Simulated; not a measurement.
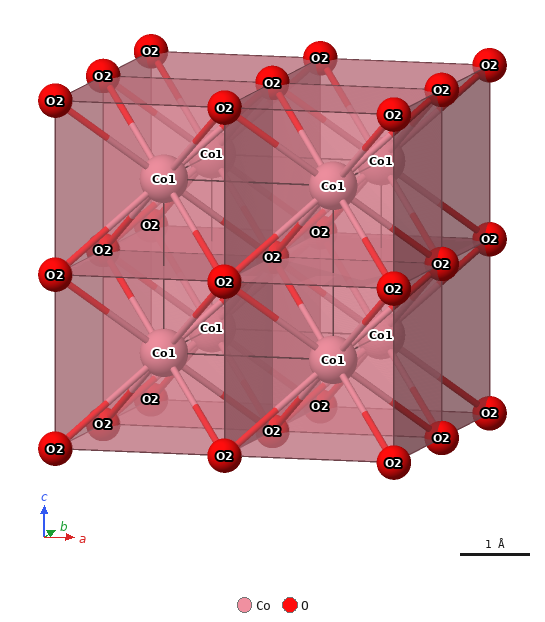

Figure 1. The input geometry of run 1 (polyhedral view of the cell of the calculation, seen slightly off an axis; polyhedra are completed across the faces of the cell; atoms are numbered from 1 in the order of the input). An atom can appear more than once, as a periodic image.

# Two runs on CoO

System: CoO (Pm-3m, 2 atoms in the cell).
Method of run 1: DFT PBEsol, scalar-relativistic, plane waves, PAW, spin-polarised.

The structure was built on a prototype by a generator; it need not be a known phase. Text and figures count atoms from 1; the logs count them from 0 in places.

The input, run 1:
```yaml
crystal:
  lattice:
    - [2.5724609762, 0.0, 0.0]
    - [0.0, 2.5724609762, 0.0]
    - [0.0, 0.0, 2.5724609762]
  atoms:
    - { symbol: Co, position: [0.0, 0.0, 0.0] }
    - { symbol: O, position: [0.5, 0.5, 0.5] }
basis:
  ecutwfc: 420
kpoints:
  mp_grid: { grid: [16, 16, 16] }
hamiltonian:
  xc: pbesol
scf:
  occupations: { method: gaussian, width: 0.1 }
  lower_state_search: "off"
output:
  forces: true
  stress: true
  eigenvalues: true
magnetization:
  spin_polarized: true
  initial_magnetization: 0.0
  spin_locking: { lock_magnetization: hard }
```

Command:
```bash
dft run input.yaml --threads 1 --pin off --max-ram 2560MiB --backend cpu --events-out ev --progress --plain --runs-dir out
```

Hardware: 1 thread of Intel Xeon @ 2.50GHz (Skylake/Cascade Lake), 189 GiB of memory available, shared host.

Output, shortened to warnings, some set-up lines, iterations and results (run 1):
```
Warning: output.stress: scf.convergence.dr2_threshold = 1e-7 eV (the SCF's general default) is looser than the 2e-10 eV advised for a printed stress (1e-10 eV for each atom of the cell: 2). What an SCF threshold leaves in a stress goes as its square root, and in the free energy as the threshold itself, and one threshold admits the most on a small cell: of the crystals measured, under no hybrid …
Basis set: ecut = 420 eV, 341 PW (Γ), exchange–correlation on 36×36×36 points (8 copies of the dense FFT grid, shifted against one another)
Symmetry: 48 space group operations
k-points: 165 of 4096
Initial density: superposition of atomic densities (chi_scale 0.1, normalization cell, long waves kept (reshape's long-wave potential 0.00 eV rms))
[...]
SCF iter   1: F=—  HF=-5657.312022 eV  |F-HF|=—  |Δ(HF+E_count)|=         —  Δρ=3.28e-1 (↑3.28e-1 ↓3.28e-1)  dr2=6.36e1  dr2_m=0.00e0  M=0.000 μB ∫|m|=0.000 μB  β_m=0.30  …
SCF iter   2: F=—  HF=-5652.241782 eV  |F-HF|=—  |Δ(HF+E_count)|=    5.07e0  Δρ=1.32e-1 (↑1.32e-1 ↓1.32e-1)  dr2=5.49e0  dr2_m=0.00e0  M=0.000 μB ∫|m|=0.000 μB  β_m=0.26  …
SCF iter   3: F=—  HF=-5651.324546 eV  |F-HF|=—  |Δ(HF+E_count)|=   9.17e-1  Δρ=5.92e-2 (↑5.92e-2 ↓5.92e-2)  dr2=9.79e-1  dr2_m=0.00e0  M=0.000 μB ∫|m|=0.000 μB  β_m=0.34  …
SCF iter   4: F=—  HF=-5651.218878 eV  |F-HF|=—  |Δ(HF+E_count)|=   1.06e-1  Δρ=8.39e-3 (↑8.39e-3 ↓8.39e-3)  dr2=1.79e-2  dr2_m=0.00e0  M=0.000 μB ∫|m|=0.000 μB  β_m=0.53  …
SCF iter   5: F=—  HF=-5651.261918 eV  |F-HF|=—  |Δ(HF+E_count)|=   4.30e-2  Δρ=1.73e-2 (↑1.73e-2 ↓1.73e-2)  dr2=1.74e-1  dr2_m=0.00e0  M=0.000 μB ∫|m|=0.000 μB  β_m=0.53  …
SCF iter   6: F=—  HF=-5651.249010 eV  |F-HF|=—  |Δ(HF+E_count)|=   1.29e-2  Δρ=1.02e-2 (↑1.02e-2 ↓1.02e-2)  dr2=5.75e-2  dr2_m=0.00e0  M=0.000 μB ∫|m|=0.000 μB  β_m=0.52  …
SCF iter   7: F=—  HF=-5651.242085 eV  |F-HF|=—  |Δ(HF+E_count)|=   6.93e-3  Δρ=1.81e-3 (↑1.81e-3 ↓1.81e-3)  dr2=1.51e-3  dr2_m=0.00e0  M=0.000 μB ∫|m|=0.000 μB  β_m=0.59  …
SCF iter   8: F=—  HF=-5651.242016 eV  |F-HF|=—  |Δ(HF+E_count)|=   6.87e-5  Δρ=1.45e-3 (↑1.45e-3 ↓1.45e-3)  dr2=1.14e-3  dr2_m=0.00e0  M=0.000 μB ∫|m|=0.000 μB  β_m=0.80  …
SCF iter   9: F=—  HF=-5651.241860 eV  |F-HF|=—  |Δ(HF+E_count)|=   1.56e-4  Δρ=2.80e-5 (↑2.80e-5 ↓2.80e-5)  dr2=1.11e-7  dr2_m=0.00e0  M=0.000 μB ∫|m|=0.000 μB  β_m=0.74  …
SCF iter  10: F=—  HF=-5651.241870 eV  |F-HF|=—  |Δ(HF+E_count)|=   1.06e-5  Δρ=1.96e-5 (↑1.96e-5 ↓1.96e-5)  dr2=1.62e-7  dr2_m=0.00e0  M=0.000 μB ∫|m|=0.000 μB  β_m=0.74  …
SCF iter  11: F=-5651.241870 eV  HF=-5651.241870 eV  |F-HF|=3.17e-10  |Δ(HF+E_count)|=   1.72e-8  Δρ=9.72e-7 (↑9.72e-7 ↓9.72e-7)  dr2=4.91e-10  dr2_m=0.00e0  M=0.000 μB …
SCF 1 converged in 11 iterations: F = -5651.241870 eV  dr2 = 4.91e-10
SCF converged after 11 iterations
Stability checked in part: among states of this total moment the steps that led to this state did not find it unstable. No probe was made; neither looks for a lower state of another moment (fixed_total_moment; see scf.lower_state_search)
Magnetization: 0.0000 μB (11.5000 up, 11.5000 down)
Absolute magnetization: 0.0000 μB (∫|ρ↑−ρ↓|)
Spin contamination: 0.0000 ħ² per cell (⟨S²⟩ above its minimum at these occupations)
Per-site moments (μB) at R_I (Å): [(0.0, 0.9189743291987429), (0.0, 0.9189743291987429)]
Free energy (F): -5651.241870 eV
Harris-Foulkes:  -5651.241870 eV  (|F-HF|=3.17e-10)
Internal energy: -5651.220620 eV  (E = F + TS)
E sigma→0 (E₀):  -5651.231245 eV
Entropy (-TS):   -0.021250 eV (-10.625 meV/atom)
Fermi energy:    15.873189 (↑ 15.873189, ↓ 15.873189) eV
--- Per-component energies (eV) ---
  E_band       = -252.309985
  E_kinetic    = 620.550204
  E_local      = -3199.201603  (includes V_loc(G=0)·N_el)
  E_nonlocal   = 514.227541
  E_hartree    = 1316.609724
  E_xc         = -227.588464
  E_vxc        = -294.069780  (∫ρ·V_xc dr)
  E_paw        = -1637.332491  (= ΣΔE_a)
  E_vpaw       = -527.039426  (= ΣTr[D̂ρ^β])
  E_aug_tail   = 0.002436  (compensation charges beyond the density's cutoff)
  E_ewald      = -3038.711674
  E_core_change = 0.223707  (= ΣΔE_core)
  E_smearing   = -0.021250  (= −TS)
  E_closure    = -0.000000  (closes the sum)
  Σ components = -5651.241870   (vs F -5651.241870, Δ=0.00e0)
--- Forces (eV/Å), atoms counted from 1 ---
  atom   1  Co    -0.00000000     0.00000000     0.00000000
  atom   2  O      0.00000000    -0.00000000     0.00000000
  max |Σ_I F_I| component: 1.93e-29 eV/Å
--- Stress (GPa, compression-positive) ---
      -15.461591       0.000000       0.000000
        0.000000     -15.461591       0.000000
        0.000000       0.000000     -15.461591
  P = ⅓ Tr σ = -15.4616 GPa (-154.616 kbar)
```

The input of run 2 differs as follows (lines with − go, lines with + come):
```diff
-  initial_magnetization: 0.0
+  initial_magnetization: 2.5
```

Predict how the results change.

The total moment is fixed by the input in run 1 and run 2, so the state need not be the lowest. With the same functional and potentials, run 2 lies 195.6 meV per atom lower. The net moment of the cell goes from 0.00 to 2.50 μB. The pressure goes from −15.46 to −4.80 GPa. The number of SCF iterations is the same. On the same kind of shared host run 2 took about 1.8 times as long.

Output, shortened to warnings, some set-up lines, iterations and results (run 2):
```
Warning: output.stress: scf.convergence.dr2_threshold = 1e-7 eV (the SCF's general default) is looser than the 2e-10 eV advised for a printed stress (1e-10 eV for each atom of the cell: 2). What an SCF threshold leaves in a stress goes as its square root, and in the free energy as the threshold itself, and one threshold admits the most on a small cell: of the crystals measured, under no hybrid …
Basis set: ecut = 420 eV, 341 PW (Γ), exchange–correlation on 36×36×36 points (8 copies of the dense FFT grid, shifted against one another)
Symmetry: 48 space group operations
k-points: 165 of 4096
Initial density: superposition of atomic densities (chi_scale 0.1, normalization cell, long waves kept (reshape's long-wave potential 0.00 eV rms))
[...]
SCF iter   1: F=—  HF=-5655.636122 eV  |F-HF|=—  |Δ(HF+E_count)|=         —  Δρ=2.79e-1 (↑2.64e-1 ↓2.79e-1)  dr2=4.27e1  dr2_m=5.98e-2  M=2.500 μB ∫|m|=2.500 μB  β_m=0.30  …
SCF iter   2: F=—  HF=-5651.441208 eV  |F-HF|=—  |Δ(HF+E_count)|=    4.19e0  Δρ=2.05e-1 (↑6.96e-2 ↓2.05e-1)  dr2=1.60e0  dr2_m=2.59e0  M=2.500 μB ∫|m|=2.515 μB  β_m=0.27  …
SCF iter   3: F=—  HF=-5651.307482 eV  |F-HF|=—  |Δ(HF+E_count)|=   1.34e-1  Δρ=1.52e-1 (↑6.67e-2 ↓1.52e-1)  dr2=6.36e-1  dr2_m=1.75e0  M=2.500 μB ∫|m|=2.518 μB  β_m=0.24  …
SCF iter   4: F=—  HF=-5651.473411 eV  |F-HF|=—  |Δ(HF+E_count)|=   1.66e-1  Δρ=7.83e-2 (↑5.81e-2 ↓7.83e-2)  dr2=7.67e-2  dr2_m=6.75e-1  M=2.500 μB ∫|m|=2.519 μB  β_m=0.44  …
SCF iter   5: F=—  HF=-5651.643373 eV  |F-HF|=—  |Δ(HF+E_count)|=   1.70e-1  Δρ=1.85e-2 (↑1.85e-2 ↓1.34e-2)  dr2=8.49e-2  dr2_m=1.81e-3  M=2.500 μB ∫|m|=2.531 μB  β_m=0.47  …
SCF iter   6: F=—  HF=-5651.632918 eV  |F-HF|=—  |Δ(HF+E_count)|=   1.05e-2  Δρ=1.18e-2 (↑4.67e-3 ↓1.18e-2)  dr2=2.88e-2  dr2_m=2.52e-3  M=2.500 μB ∫|m|=2.532 μB  β_m=0.73  …
SCF iter   7: F=—  HF=-5651.633706 eV  |F-HF|=—  |Δ(HF+E_count)|=   7.88e-4  Δρ=5.15e-3 (↑1.91e-3 ↓5.15e-3)  dr2=5.64e-3  dr2_m=4.92e-4  M=2.500 μB ∫|m|=2.529 μB  β_m=0.87  …
SCF iter   8: F=—  HF=-5651.633117 eV  |F-HF|=—  |Δ(HF+E_count)|=   5.89e-4  Δρ=5.44e-4 (↑4.28e-4 ↓5.44e-4)  dr2=5.53e-6  dr2_m=3.45e-5  M=2.500 μB ∫|m|=2.528 μB  β_m=0.93  …
SCF iter   9: F=—  HF=-5651.633146 eV  |F-HF|=—  |Δ(HF+E_count)|=   2.87e-5  Δρ=8.63e-4 (↑2.25e-5 ↓8.63e-4)  dr2=1.09e-4  dr2_m=2.87e-5  M=2.500 μB ∫|m|=2.528 μB  β_m=0.93  …
SCF iter  10: F=—  HF=-5651.633131 eV  |F-HF|=—  |Δ(HF+E_count)|=   1.46e-5  Δρ=3.48e-5 (↑3.13e-5 ↓3.48e-5)  dr2=5.14e-7  dr2_m=2.64e-8  M=2.500 μB ∫|m|=2.528 μB  β_m=0.91  …
SCF iter  11: F=-5651.633131 eV  HF=-5651.633131 eV  |F-HF|=3.62e-9  |Δ(HF+E_count)|=   5.29e-8  Δρ=4.61e-6 (↑2.03e-6 ↓4.61e-6)  dr2=3.76e-9  dr2_m=3.68e-10  M=2.500 μB …
SCF 1 converged in 11 iterations: F = -5651.633131 eV  dr2 = 3.76e-9
SCF converged after 11 iterations
Stability checked in part: among states of this total moment the steps that led to this state did not find it unstable. No probe was made; neither looks for a lower state of another moment (fixed_total_moment; see scf.lower_state_search)
Magnetization: 2.5000 μB (12.7500 up, 10.2500 down)
Absolute magnetization: 2.5276 μB (∫|ρ↑−ρ↓|, with the PAW one-centre terms)
Spin contamination: 0.0111 ħ² per cell (⟨S²⟩ above its minimum at these occupations)
Per-site moments (μB) at R_I (Å): [(2.133199314462878, 0.9189743291987429), (0.33191843598376475, 0.9189743291987429)]
Free energy (F): -5651.633131 eV
Harris-Foulkes:  -5651.633131 eV  (|F-HF|=3.62e-9)
Internal energy: -5651.618435 eV  (E = F + TS)
E sigma→0 (E₀):  -5651.625783 eV
Entropy (-TS):   -0.014696 eV (-7.348 meV/atom)
Fermi energy:    15.908876 (↑ 15.729148, ↓ 16.088603) eV
--- Per-component energies (eV) ---
  E_band       = -255.236042
  E_kinetic    = 620.008898
  E_local      = -3195.695350  (includes V_loc(G=0)·N_el)
  E_nonlocal   = 514.532471
  E_hartree    = 1313.285208
  E_xc         = -227.516605
  E_vxc        = -293.968837  (∫ρ·V_xc dr)
  E_paw        = -1637.747570  (= ΣΔE_a)
  E_vpaw       = -526.682267  (= ΣTr[D̂ρ^β])
  E_aug_tail   = 0.002481  (compensation charges beyond the density's cutoff)
  E_ewald      = -3038.711674
  E_core_change = 0.223707  (= ΣΔE_core)
  E_smearing   = -0.014696  (= −TS)
  E_closure    = 0.000000  (closes the sum)
  Σ components = -5651.633131   (vs F -5651.633131, Δ=0.00e0)
--- Forces (eV/Å), atoms counted from 1 ---
  atom   1  Co    -0.00000000     0.00000000     0.00000000
  atom   2  O     -0.00000000    -0.00000000     0.00000000
  max |Σ_I F_I| component: 6.11e-30 eV/Å
--- Stress (GPa, compression-positive) ---
       -4.799554       0.000000       0.000000
       -0.000000      -4.799554       0.000000
        0.000000       0.000000      -4.799554
  P = ⅓ Tr σ = -4.7996 GPa (-47.996 kbar)
```

The two runs side by side:

| quantity | run 1 | run 2 |
| --- | --- | --- |
| outcome | converged | converged |
| free energy per atom (eV) | −2825.6209 | −2825.8166 |
| energy per atom, smearing taken to zero (eV) | −2825.6156 | −2825.8129 |
| gap on the mesh (eV) | 0.00 | 0.00 |
| net moment of the cell (μB) | 0.00 | 2.50 |
| absolute moment of the cell (μB) | 0.00 | 2.53 |
| pressure (GPa) | −15.46 | −4.80 |
| largest force (eV/Å) | 0.000 | 0.000 |
| SCF iterations | 11 | 11 |
| irreducible k-points | 165 | 165 |
| plane waves at Γ | 341 | 341 |
| wall time (shared host) | 10 s | 18 s |

For both runs: Warnings: the SCF threshold is looser than advised for the printed stress. For run 1: The cell is under a tension of 15.5 GPa at this level, so it is not at its volume of zero pressure.
